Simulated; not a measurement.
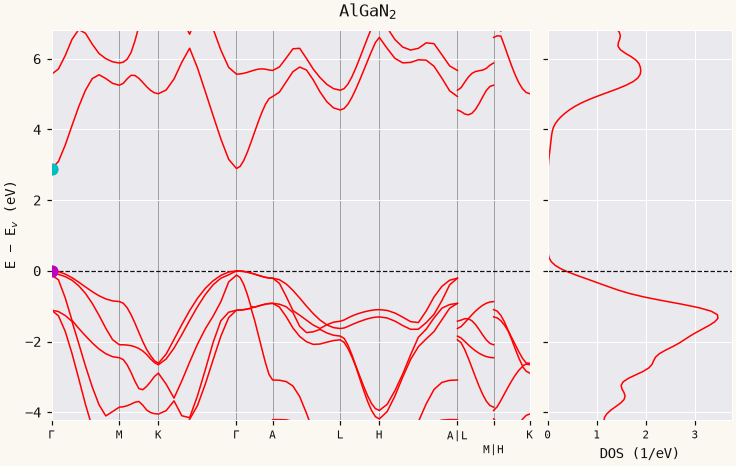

Band structure and density of states of AlGaN$_{2}$ (ordered alloy on wurtzite lattice), space group P3m1 (No. 156), 4 atoms in the cell, relaxed with r2SCAN (a = 3.143 Å, c = 5.093 Å (hexagonal axes)). Level of theory: PBE, built-in PAW set, no spin polarisation, no spin-orbit coupling, 12×12×6 k mesh, 420 eV cutoff. Energies are counted from the top of the valence band. The DOS curve is built from the levels of the k mesh with Gaussians 0.55 eV wide, which also blur the band edges; ripples of that width can come from the mesh.

The material is gapped. The gap along this path is 2.90 eV and direct: both edges lie at Γ. Two bands meet at the valence-band top at Γ: it is doubly degenerate (spin aside). The next level lies only 0.12 eV lower. The top valence band spans 2.6 eV and the lowest conduction band 3.8 eV. The direct gaps are 5.98 eV at L, 7.70 eV at H and 2.90 eV at Γ.

LDA, GGA and most meta-GGA functionals understate gaps. The cell is at 5 GPa in this functional. The cell was built by a generator and needn't be a form met in nature.

Cost: the PBE band structure behind this (4 atoms in its input) took 11 s of wall time on 2 threads of Arm Neoverse N1. The command was `dft run input.yaml --threads 2 --pin off --max-ram 2211MiB --backend cpu --events-out ev --progress --plain --runs-dir out`. The host was shared, so the time is rough. The program was a development build.
